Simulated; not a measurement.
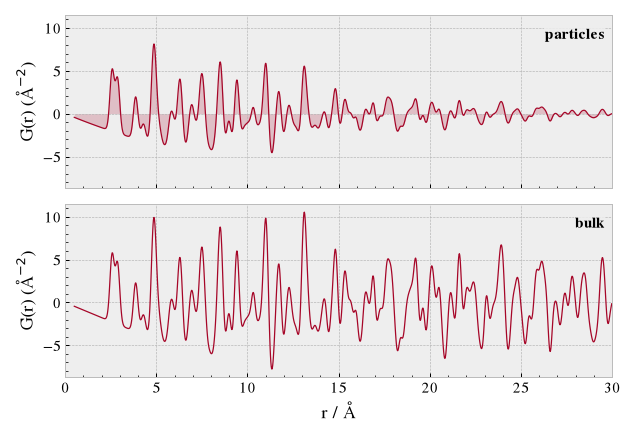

The curve is a calculated X-ray PDF: distances of the static structure, each pair weighted by the product of the atomic numbers (X-ray weights at Q = 0), broadened by Gaussians with σ = 0.12 Å, for spherical particles of Cr with the bulk structure: the bulk G(r) is multiplied by the envelope of a sphere of diameter D, 1 − 3r/2D + r³/2D³, with no surface relaxation. The number density is 0.0703 atoms per Å³. It is based on the input geometry of an electronic-structure calculation (not necessarily at equilibrium); the starting structure was generated, so it need not be a known form of this composition.

How large are the particles?

Answer. About 40 Å: the amplitude is half of the bulk value at r ≈ 13.9 Å.

Roughly how many atoms does one particle hold?

Answer. About 2400 (number density 0.0703 Å⁻³ times πD³/6).

The run behind this (4 atoms in its input) took 2.9 min of wall time on one thread of Intel Xeon Platinum 8259CL (Skylake/Cascade Lake). The host was shared, so the time is rough. The program was a development build.
